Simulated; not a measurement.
## Run report: Al18CO2, molecular dynamics (part 5 of 5)

The same run, continued: Al18CO2 (slab, 21 atoms in the cell); DFT PBEsol, scalar-relativistic, plane waves, PAW, no spin polarisation; cutoff 420 eV, 2×2×1 k-mesh, Fermi–Dirac smearing of 0.05 eV. The input holds or restrains some coordinates. It belongs to a series of runs on one base structure; here: dynamics from the start.

Geometry of the input (Å; fractional positions):
```
5.7276  0.0000  0.0000
4.2957  7.4403  0.0000
0.0000  0.0000  15.6765
Al 0.1667  0.1111  0.0638
Al 0.6667  0.1111  0.0638
Al 0.1667  0.4444  0.0638
Al 0.6667  0.4444  0.0638
Al 0.1667  0.7778  0.0638
Al 0.6667  0.7778  0.0638
Al -0.1534  0.2131  0.2181
Al 0.3461  0.2134  0.2180
Al -0.1530  0.5464  0.2181
Al 0.3460  0.5464  0.2182
Al -0.1534  0.8799  0.2182
Al 0.3463  0.8796  0.2182
Al 0.0264  -0.0182  0.3730
Al 0.5264  -0.0181  0.3718
Al 0.0265  0.3150  0.3726
Al 0.5263  0.3151  0.3725
Al 0.0267  0.6481  0.3731
Al 0.5259  0.6483  0.3719
C  0.5369  0.8237  0.6025
O  0.7673  0.7185  0.6038
O  0.3064  0.9289  0.6019
```

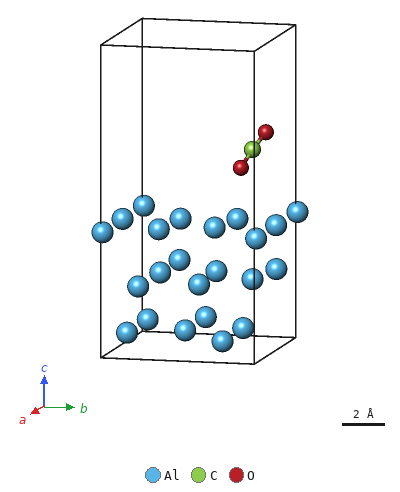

*The geometry at step 116 of the log (ball-and-stick view of the reduced cell, seen slightly off an axis).*

## Trajectory as extended XYZ, continued
```
21
Lattice="5.7276 0.0000 0.0000 4.2957 7.4403 0.0000 0.0000 0.0000 15.6765" Properties=species:S:1:pos:R:3:forces:R:3 step=98 time_fs=98.0 energy=-10801.79764 temperature=318.9
Al    1.4319    0.8267    1.0000   -0.0411  -0.0193   0.4246
Al    4.2957    0.8267    1.0000   -0.0023  -0.0159   0.3751
Al    2.8638    3.3068    1.0000    0.0405   0.0506   0.4172
Al    5.7276    3.3068    1.0000   -0.0092   0.0603   0.3387
Al    4.2957    5.7869    1.0000   -0.0177   0.1028   0.2441
Al    7.1595    5.7869    1.0000    0.0394   0.0725   0.3427
Al   -0.2082    1.8353    3.6885    0.2762  -0.0433  -0.4567
Al    2.8352    1.9797    3.7680   -0.2268  -0.1683  -0.6444
Al    1.3467    4.3585    3.6367    0.0408  -0.4000  -0.3844
Al    4.2884    4.5057    3.6468   -0.3856  -0.6839  -0.8420
Al    2.7617    6.7212    3.8127   -0.3531   0.3073  -0.6706
Al    5.5765    6.8499    3.7062    0.3835   0.4524  -0.3242
Al   -0.2709   -0.0525    6.1474    1.0115  -0.1213   0.3201
Al    2.8445    0.0605    6.2706   -0.9151  -0.5865  -0.1581
Al    1.3525    2.4489    6.0662   -0.2787  -0.0590   0.2230
Al    4.1285    2.4220    6.2745    0.2972  -0.1890   0.1043
Al    2.8391    4.8262    6.2949   -0.5724   0.4207  -0.1823
Al    5.5087    4.7193    5.9258    0.7440   0.8405   0.6373
C     5.9727    5.9252    9.4893   -5.0073   1.3561   4.4163
O     6.8404    5.4676    8.9573    4.8344  -1.9578  -3.3846
O     5.0946    6.2127   10.2200    0.1419   0.5810  -0.7961
21
Lattice="5.7276 0.0000 0.0000 4.2957 7.4403 0.0000 0.0000 0.0000 15.6765" Properties=species:S:1:pos:R:3:forces:R:3 step=101 time_fs=101.0 energy=-10801.93135 temperature=384.6
Al    1.4319    0.8267    1.0000   -0.0391  -0.0159   0.4308
Al    4.2957    0.8267    1.0000   -0.0028  -0.0141   0.3829
Al    2.8638    3.3068    1.0000    0.0396   0.0506   0.4246
Al    5.7276    3.3068    1.0000   -0.0061   0.0632   0.3463
Al    4.2957    5.7869    1.0000   -0.0206   0.0968   0.2601
Al    7.1595    5.7869    1.0000    0.0403   0.0637   0.3517
Al   -0.2137    1.8388    3.6918    0.3026  -0.0298  -0.4642
Al    2.8374    1.9848    3.7753   -0.2686  -0.1634  -0.6611
Al    1.3421    4.3604    3.6509    0.0229  -0.3922  -0.4175
Al    4.2770    4.5160    3.6652   -0.3517  -0.7143  -0.8849
Al    2.7610    6.7249    3.8219   -0.3789   0.3200  -0.6781
Al    5.5716    6.8568    3.7052    0.3964   0.4497  -0.3314
Al   -0.2700   -0.0412    6.1608    0.9560  -0.1576   0.3056
Al    2.8301    0.0555    6.2709   -0.8649  -0.5823  -0.1390
Al    1.3456    2.4553    6.0805   -0.2832  -0.0668   0.2115
Al    4.1238    2.4205    6.2739    0.3068  -0.1565   0.1258
Al    2.8319    4.8188    6.2900   -0.5596   0.4642  -0.1520
Al    5.5042    4.7381    5.9345    0.7393   0.8010   0.6733
C     5.9251    5.9163    9.5137    1.0863  -1.1707   0.1638
O     6.8310    5.4700    8.9497    1.2245  -0.1462  -1.2122
O     5.0843    6.1926   10.2355   -2.3393   1.3007   1.2640
21
Lattice="5.7276 0.0000 0.0000 4.2957 7.4403 0.0000 0.0000 0.0000 15.6765" Properties=species:S:1:pos:R:3:forces:R:3 step=105 time_fs=105.0 energy=-10801.95719 temperature=399.9
Al    1.4319    0.8267    1.0000   -0.0343  -0.0109   0.4347
Al    4.2957    0.8267    1.0000   -0.0047  -0.0108   0.3880
Al    2.8638    3.3068    1.0000    0.0366   0.0501   0.4304
Al    5.7276    3.3068    1.0000   -0.0027   0.0662   0.3515
Al    4.2957    5.7869    1.0000   -0.0222   0.0889   0.2777
Al    7.1595    5.7869    1.0000    0.0402   0.0543   0.3609
Al   -0.2196    1.8434    3.6939    0.3282  -0.0130  -0.4645
Al    2.8389    1.9906    3.7817   -0.3139  -0.1590  -0.6675
Al    1.3361    4.3609    3.6678   -0.0072  -0.3695  -0.4557
Al    4.2601    4.5262    3.6853   -0.2828  -0.7281  -0.9036
Al    2.7582    6.7314    3.8308   -0.3978   0.3299  -0.6699
Al    5.5669    6.8683    3.7022    0.3982   0.4212  -0.3406
Al   -0.2641   -0.0269    6.1802    0.8469  -0.1987   0.2754
Al    2.8066    0.0459    6.2707   -0.7618  -0.5576  -0.1219
Al    1.3350    2.4635    6.1006   -0.2794  -0.0834   0.1928
Al    4.1190    2.4177    6.2737    0.3064  -0.1084   0.1446
Al    2.8195    4.8112    6.2826   -0.5170   0.5049  -0.1195
Al    5.5019    4.7672    5.9494    0.6966   0.7347   0.6786
C     5.8780    5.8902    9.5448    4.6458  -2.3430  -2.3702
O     6.8263    5.4729    8.9310   -2.1336   1.1625   1.0272
O     5.0502    6.1769   10.2675   -2.5416   1.1698   1.5517
21
Lattice="5.7276 0.0000 0.0000 4.2957 7.4403 0.0000 0.0000 0.0000 15.6765" Properties=species:S:1:pos:R:3:forces:R:3 step=108 time_fs=108.0 energy=-10802.08473 temperature=464.3
Al    1.4319    0.8267    1.0000   -0.0289  -0.0068   0.4328
Al    4.2957    0.8267    1.0000   -0.0073  -0.0078   0.3876
Al    2.8638    3.3068    1.0000    0.0324   0.0492   0.4312
Al    5.7276    3.3068    1.0000   -0.0006   0.0671   0.3521
Al    4.2957    5.7869    1.0000   -0.0206   0.0831   0.2874
Al    7.1595    5.7869    1.0000    0.0379   0.0500   0.3673
Al   -0.2227    1.8468    3.6937    0.3390  -0.0012  -0.4569
Al    2.8388    1.9944    3.7840   -0.3384  -0.1588  -0.6579
Al    1.3315    4.3600    3.6787   -0.0332  -0.3449  -0.4790
Al    4.2463    4.5311    3.6970   -0.2164  -0.7189  -0.8884
Al    2.7546    6.7376    3.8349   -0.3993   0.3332  -0.6497
Al    5.5649    6.8785    3.6987    0.3875   0.3851  -0.3476
Al   -0.2565   -0.0169    6.1957    0.7419  -0.2222   0.2475
Al    2.7861    0.0366    6.2700   -0.6585  -0.5148  -0.1277
Al    1.3260    2.4693    6.1165   -0.2678  -0.1025   0.1751
Al    4.1166    2.4151    6.2741    0.2943  -0.0715   0.1502
Al    2.8083    4.8073    6.2767   -0.4623   0.5225  -0.1036
Al    5.5028    4.7918    5.9632    0.6331   0.6699   0.6338
C     5.8777    5.8523    9.5511   -0.1194  -0.1538   1.3113
O     6.8117    5.4814    8.9218   -1.3286   0.5787   0.6713
O     5.0092    6.1723   10.3007    1.4150  -0.4355  -1.7369
21
Lattice="5.7276 0.0000 0.0000 4.2957 7.4403 0.0000 0.0000 0.0000 15.6765" Properties=species:S:1:pos:R:3:forces:R:3 step=112 time_fs=112.0 energy=-10802.05248 temperature=449.8
Al    1.4319    0.8267    1.0000   -0.0208   0.0006   0.4257
Al    4.2957    0.8267    1.0000   -0.0116  -0.0032   0.3838
Al    2.8638    3.3068    1.0000    0.0258   0.0478   0.4290
Al    5.7276    3.3068    1.0000    0.0018   0.0683   0.3487
Al    4.2957    5.7869    1.0000   -0.0162   0.0741   0.2978
Al    7.1595    5.7869    1.0000    0.0331   0.0466   0.3725
Al   -0.2253    1.8513    3.6912    0.3426   0.0145  -0.4360
Al    2.8371    1.9987    3.7837   -0.3579  -0.1620  -0.6295
Al    1.3253    4.3570    3.6909   -0.0726  -0.3008  -0.5005
Al    4.2269    4.5341    3.7082   -0.1152  -0.6793  -0.8361
Al    2.7478    6.7474    3.8372   -0.3863   0.3265  -0.6103
Al    5.5642    6.8940    3.6923    0.3603   0.3162  -0.3503
Al   -0.2427   -0.0048    6.2177    0.5771  -0.2457   0.1960
Al    2.7556    0.0217    6.2685   -0.4978  -0.4424  -0.1278
Al    1.3127    2.4766    6.1384   -0.2410  -0.1272   0.1466
Al    4.1148    2.4114    6.2754    0.2627  -0.0217   0.1442
Al    2.7911    4.8048    6.2682   -0.3743   0.5322  -0.0792
Al    5.5071    4.8279    5.9846    0.5237   0.5654   0.5464
C     5.8728    5.8018    9.5761   -3.4540   1.6750   3.4380
O     6.7825    5.4970    8.9144   -0.0997  -0.1381   0.0604
O     4.9673    6.1619   10.3299    3.5202  -1.5467  -3.2193
21
Lattice="5.7276 0.0000 0.0000 4.2957 7.4403 0.0000 0.0000 0.0000 15.6765" Properties=species:S:1:pos:R:3:forces:R:3 step=116 time_fs=116.0 energy=-10802.27356 temperature=561.5
Al    1.4319    0.8267    1.0000   -0.0131   0.0111   0.4154
Al    4.2957    0.8267    1.0000   -0.0162   0.0021   0.3769
Al    2.8638    3.3068    1.0000    0.0192   0.0460   0.4247
Al    5.7276    3.3068    1.0000    0.0039   0.0704   0.3409
Al    4.2957    5.7869    1.0000   -0.0102   0.0633   0.3072
Al    7.1595    5.7869    1.0000    0.0268   0.0443   0.3733
Al   -0.2258    1.8559    3.6862    0.3350   0.0311  -0.4039
Al    2.8333    2.0021    3.7799   -0.3623  -0.1685  -0.5865
Al    1.3186    4.3522    3.7002   -0.1164  -0.2432  -0.5096
Al    4.2069    4.5332    3.7146   -0.0091  -0.6115  -0.7567
Al    2.7388    6.7592    3.8360   -0.3572   0.3038  -0.5630
Al    5.5656    6.9113    3.6839    0.3210   0.2252  -0.3432
Al   -0.2256    0.0060    6.2407    0.3920  -0.2598   0.1274
Al    2.7222    0.0043    6.2663   -0.3188  -0.3587  -0.1027
Al    1.2980    2.4832    6.1612   -0.2020  -0.1436   0.1111
Al    4.1146    2.4075    6.2774    0.2148   0.0268   0.1219
Al    2.7718    4.8054    6.2593   -0.2783   0.5280  -0.0465
Al    5.5144    4.8672    6.0092    0.4014   0.4393   0.4602
C     5.8324    5.7696    9.6382    1.1722   0.4777  -0.8774
O     6.7493    5.5123    8.9098   -1.9259   0.1783   1.7340
O     4.9557    6.1381   10.3311    0.7234  -0.6622  -0.6032
21
Lattice="5.7276 0.0000 0.0000 4.2957 7.4403 0.0000 0.0000 0.0000 15.6765" Properties=species:S:1:pos:R:3:forces:R:3 step=119 time_fs=119.0 energy=-10802.24754 temperature=550.2
Al    1.4319    0.8267    1.0000   -0.0071   0.0203   0.4040
Al    4.2957    0.8267    1.0000   -0.0199   0.0063   0.3696
Al    2.8638    3.3068    1.0000    0.0136   0.0442   0.4190
Al    5.7276    3.3068    1.0000    0.0060   0.0719   0.3323
Al    4.2957    5.7869    1.0000   -0.0038   0.0551   0.3126
Al    7.1595    5.7869    1.0000    0.0200   0.0437   0.3721
Al   -0.2250    1.8595    3.6810    0.3224   0.0442  -0.3736
Al    2.8291    2.0040    3.7748   -0.3562  -0.1759  -0.5453
Al    1.3132    4.3478    3.7053   -0.1491  -0.1932  -0.5075
Al    4.1918    4.5302    3.7166    0.0669  -0.5471  -0.6839
Al    2.7308    6.7691    3.8329   -0.3253   0.2776  -0.5234
Al    5.5678    6.9252    3.6763    0.2841   0.1479  -0.3326
Al   -0.2112    0.0132    6.2585    0.2446  -0.2620   0.0747
Al    2.6959   -0.0102    6.2642   -0.1721  -0.2751  -0.0842
Al    1.2862    2.4875    6.1788   -0.1654  -0.1519   0.0803
Al    4.1152    2.4047    6.2795    0.1691   0.0602   0.0967
Al    2.7562    4.8078    6.2524   -0.1982   0.5154  -0.0247
Al    5.5215    4.8983    6.0294    0.2985   0.3237   0.3829
C     5.8078    5.7505    9.6812    4.7088  -0.6918  -4.1313
O     6.7140    5.5245    8.9159   -1.9908   0.0100   2.0833
O     4.9531    6.1157   10.3267   -2.7461   0.6765   2.2790
21
Lattice="5.7276 0.0000 0.0000 4.2957 7.4403 0.0000 0.0000 0.0000 15.6765" Properties=species:S:1:pos:R:3:forces:R:3 step=123 time_fs=123.0 energy=-10802.34796 temperature=599.4
Al    1.4319    0.8267    1.0000    0.0017   0.0342   0.3813
Al    4.2957    0.8267    1.0000   -0.0246   0.0113   0.3580
Al    2.8638    3.3068    1.0000    0.0038   0.0411   0.4060
Al    5.7276    3.3068    1.0000    0.0109   0.0725   0.3181
Al    4.2957    5.7869    1.0000    0.0078   0.0453   0.3154
Al    7.1595    5.7869    1.0000    0.0072   0.0450   0.3681
Al   -0.2223    1.8644    3.6721    0.2973   0.0614  -0.3260
Al    2.8217    2.0056    3.7654   -0.3369  -0.1890  -0.4794
Al    1.3052    4.3409    3.7095   -0.1883  -0.1214  -0.4914
Al    4.1720    4.5235    3.7158    0.1559  -0.4504  -0.5739
Al    2.7184    6.7837    3.8263   -0.2699   0.2334  -0.4657
Al    5.5721    6.9443    3.6645    0.2253   0.0399  -0.3101
Al   -0.1909    0.0213    6.2826    0.0397  -0.2516   0.0134
Al    2.6601   -0.0307    6.2610    0.0432  -0.1173  -0.0842
Al    1.2697    2.4926    6.2025   -0.1078  -0.1585   0.0351
Al    4.1168    2.4013    6.2827    0.0980   0.0988   0.0556
Al    2.7344    4.8135    6.2431   -0.0768   0.4846  -0.0123
Al    5.5323    4.9414    6.0582    0.1380   0.1295   0.2290
C     5.8185    5.7205    9.6993   -1.3356   1.2817   0.3716
O     6.6541    5.5397    8.9384    2.3589  -1.1470  -1.3669
O     4.9293    6.0901   10.3380   -1.0480  -0.1434   1.2583
21
Lattice="5.7276 0.0000 0.0000 4.2957 7.4403 0.0000 0.0000 0.0000 15.6765" Properties=species:S:1:pos:R:3:forces:R:3 step=126 time_fs=126.0 energy=-10802.23904 temperature=546.6
Al    1.4319    0.8267    1.0000    0.0075   0.0459   0.3611
Al    4.2957    0.8267    1.0000   -0.0274   0.0146   0.3485
Al    2.8638    3.3068    1.0000   -0.0033   0.0389   0.3941
Al    5.7276    3.3068    1.0000    0.0149   0.0729   0.3059
Al    4.2957    5.7869    1.0000    0.0169   0.0383   0.3155
Al    7.1595    5.7869    1.0000   -0.0029   0.0464   0.3623
Al   -0.2191    1.8684    3.6642    0.2723   0.0729  -0.2856
Al    2.8149    2.0061    3.7564   -0.3144  -0.1980  -0.4261
Al    1.2985    4.3352    3.7108   -0.2137  -0.0637  -0.4685
Al    4.1578    4.5168    3.7130    0.2108  -0.3716  -0.4889
Al    2.7081    6.7956    3.8196   -0.2200   0.1924  -0.4207
Al    5.5763    6.9589    3.6545    0.1755  -0.0461  -0.2854
Al   -0.1755    0.0265    6.3008   -0.1192  -0.2349  -0.0325
Al    2.6333   -0.0466    6.2583    0.2179   0.0259  -0.0829
Al    1.2568    2.4958    6.2205   -0.0599  -0.1537  -0.0028
Al    4.1184    2.3991    6.2853    0.0402   0.1241   0.0196
Al    2.7178    4.8197    6.2361    0.0160   0.4514  -0.0101
Al    5.5410    4.9743    6.0807    0.0116  -0.0454   0.1116
C     5.8219    5.7065    9.7111   -5.5201   2.4298   3.6921
O     6.6210    5.5447    8.9491    4.8469  -1.6331  -3.6027
O     4.9030    6.0709   10.3556    0.6504  -0.8069   0.1954
21
Lattice="5.7276 0.0000 0.0000 4.2957 7.4403 0.0000 0.0000 0.0000 15.6765" Properties=species:S:1:pos:R:3:forces:R:3 step=130 time_fs=130.0 energy=-10802.40137 temperature=627.3
Al    1.4319    0.8267    1.0000    0.0127   0.0622   0.3329
Al    4.2957    0.8267    1.0000   -0.0298   0.0180   0.3341
Al    2.8638    3.3068    1.0000   -0.0098   0.0374   0.3784
Al    5.7276    3.3068    1.0000    0.0189   0.0748   0.2882
Al    4.2957    5.7869    1.0000    0.0274   0.0292   0.3154
Al    7.1595    5.7869    1.0000   -0.0148   0.0478   0.3509
Al   -0.2136    1.8740    3.6523    0.2299   0.0846  -0.2260
Al    2.8043    2.0058    3.7424   -0.2740  -0.2037  -0.3540
Al    1.2885    4.3274    3.7103   -0.2409   0.0169  -0.4257
Al    4.1398    4.5060    3.7069    0.2671  -0.2613  -0.3803
Al    2.6932    6.8123    3.8085   -0.1447   0.1268  -0.3595
Al    5.5826    6.9780    3.6397    0.1030  -0.1675  -0.2436
Al   -0.1556    0.0323    6.3248   -0.3343  -0.2028  -0.1021
Al    2.5988   -0.0676    6.2543    0.4664   0.2397  -0.0613
Al    1.2395    2.4994    6.2444    0.0075  -0.1286  -0.0586
Al    4.1207    2.3968    6.2888   -0.0384   0.1545  -0.0345
Al    2.6958    4.8301    6.2267    0.1314   0.3957  -0.0118
Al    5.5525    5.0178    6.1112   -0.1516  -0.3140   0.0072
C     5.7771    5.7115    9.7570    1.2610   0.4171  -2.3612
O     6.6109    5.5392    8.9393   -0.0240  -0.4678   1.0250
O     4.8708    6.0396   10.3827   -1.2631   0.0412   1.5867
```

Cost: the PBEsol dynamics run behind this (21 atoms in its input) took 14 min of wall time on one thread of Arm Neoverse V1, with a peak memory of 0.82 GiB. Command: `dft run input.yaml --threads 1 --pin off --max-ram 3072MiB --backend cpu --events-out ev --progress --plain --runs-dir out`. The host was shared with other jobs. The program was a development build.
